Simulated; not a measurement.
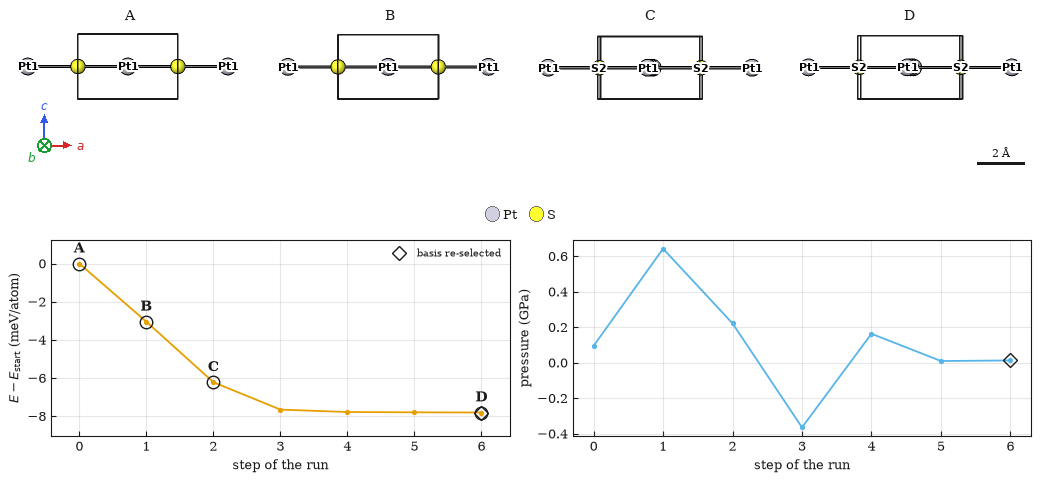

Frames of a relaxation of solid PtS2 (a generated structure, set up in Cmmm), marked on the history of the run. Style: ball-and-stick. Shown: the cell of the calculation, along the b axis.

These are results of DFT PBE, scalar-relativistic, plane waves, PAW, not measurements.

The input:
```yaml
crystal:
  lattice:
    - [2.4869400116, -4.1408128375, 0.0]
    - [2.4869400116, 4.1408128375, 0.0]
    - [0.0, 0.0, 2.7685401087]
  atoms:
    - { symbol: Pt, position: [0.5, 0.5, 0.5] }
    - { symbol: S, position: [0.0, 0.5, 0.5] }
    - { symbol: S, position: [0.5, 0.0, 0.5] }
basis:
  ecutwfc: 420
kpoints:
  mp_grid: { grid: [12, 12, 16] }
hamiltonian:
  xc: pbe
scf:
  occupations: { method: gaussian, width: 0.1 }
output:
  forces: true
  stress: true
  eigenvalues: true
relax:
  adjacent_minimum: "off"
  f_tol: 0.01
  max_steps: 80
  cell: { stress_tol: 0.05 }
```

Run as
```bash
dft run input.yaml --threads 1 --pin off --max-ram 2560MiB --backend cpu --events-out ev --progress --plain --runs-dir out
```

Describe the path.

Answer. The energy falls by 7.8 meV per atom in 5 accepted moves (6 points after the start). All forces vanish by symmetry, so only the cell relaxes. The pressure goes from 0.10 to 0.01 GPa. The SCF was repeated once at an unchanged geometry on a basis and grid sized afresh for the cell, which shifted the energy by less than 0.05 meV per atom at most. The atoms keep their places relative to the cell (all moves are under 0.005 Å). The volume changes by +0.4 %, with a = b 4.830 → 4.843 Å (+0.3 %), c 2.769 → 2.692 Å (−2.8 %), γ 118.0° → 115.0°. Among the contacts that change: Pt1–Pt1 2.769 → 2.692 Å, Pt1–S2 2.415 → 2.422 Å. Bond angles that change, for instance: S2–Pt1–S3 62.0° → 65.0°, S2–Pt1–S3 118.0° → 115.0°. The space group stays Cmmm (No. 65). Energy changes below include the shifts from bases selected anew. From step 0 to 1: volume −0.7 %, energy −3.0 meV per atom. From step 1 to 2: volume +0.6 %, energy −3.2 meV per atom. From step 2 to 6: volume +0.5 %, energy −1.6 meV per atom.

| step | E − E(0), meV/atom | pressure, GPa | volume, Å³/atom | note |
| --- | --- | --- | --- | --- |
| 0 | 0.00 | 0.10 | 19.007 |  |
| 1 | -3.05 | 0.64 | 18.866 |  |
| 2 | -6.22 | 0.22 | 18.982 |  |
| 3 | -7.65 | -0.36 | 19.121 |  |
| 4 | -7.78 | 0.16 | 19.046 |  |
| 5 | -7.80 | 0.01 | 19.074 |  |
| 6 | -7.80 | 0.01 | 19.074 | same geometry, new basis |

Limits of the set-up: without a dispersion correction the spacing of layers or molecules that only dispersion holds together is unreliable.

Time and hardware: the PBE cell relaxation behind this (3 atoms in its input) took 2.3 min on one thread of Arm Neoverse V2, with a peak memory of 0.61 GiB. The host was shared, so the time is rough. The program was a development build.
